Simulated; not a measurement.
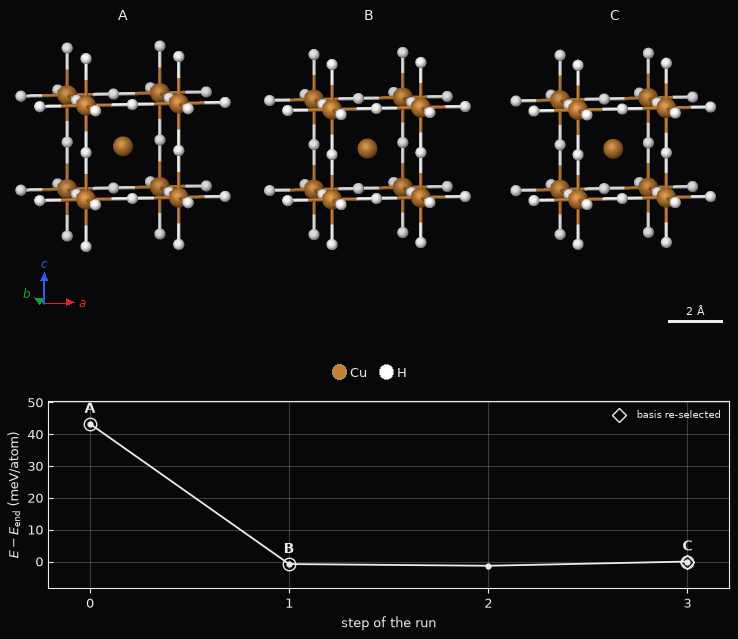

Frames of a relaxation of a crystal of Cu$_{2}$H$_{3}$ (a generated structure, set up in Pm-3m) (coarse preliminary run), marked on the history of the run. The picture is a ball-and-stick view of the cell of the calculation, seen slightly off an axis.

Computed with an electronic-structure code, DFT PBE, scalar-relativistic, plane waves, PAW. Settings: plane-wave cutoff 420 eV; k-point mesh 6 × 6 × 6; occupations gaussian; smearing width 0.1 eV; no spin polarisation; cell and atoms relaxed; force threshold 0.04 eV/Å; at most 70 steps.

> Describe the path.

After 2 accepted moves (3 points after the start) the energy has fallen by 43.3 meV per atom. All forces vanish by symmetry, so only the cell relaxes. The pressure goes from −10.60 to 0.26 GPa. The SCF was repeated once at an unchanged geometry on a basis and grid sized afresh for the cell, which shifted the energy by 1.3 meV per atom at most. No atom moves by more than 0.005 Å relative to the cell. Cell: a = b = c 3.509 → 3.343 Å (−4.7 %). Volume −13.5 %. Among the contacts that change: Cu–H 1.755 → 1.671 Å. The space group stays Pm-3m (No. 221). Energy changes below include the shifts from bases selected anew. From step 0 to 1: volume −12.1 %, energy −44.1 meV per atom. From step 1 to 3: volume −1.6 %, energy +0.8 meV per atom.

```json
{"step": "0", "E − E(0), meV/atom": "0.00", "pressure, GPa": "-10.60", "volume, Å³/atom": "8.642", "note": ""}
{"step": "1", "E − E(0), meV/atom": "-44.07", "pressure, GPa": "-1.26", "volume, Å³/atom": "7.593", "note": ""}
{"step": "2", "E − E(0), meV/atom": "-44.61", "pressure, GPa": "0.35", "volume, Å³/atom": "7.471", "note": ""}
{"step": "3", "E − E(0), meV/atom": "-43.28", "pressure, GPa": "0.26", "volume, Å³/atom": "7.471", "note": "same geometry, new basis"}
```

Run time: the PBE cell relaxation behind this (5 atoms in its input) took 4.6 s of wall time on one thread of Arm Neoverse V2, with a peak memory of 0.3 GiB. Command: `dft run input.yaml --threads 1 --pin off --max-ram 2048MiB --backend cpu --events-out ev --progress --plain --runs-dir out`. The host was shared with other jobs. The program was a development build.
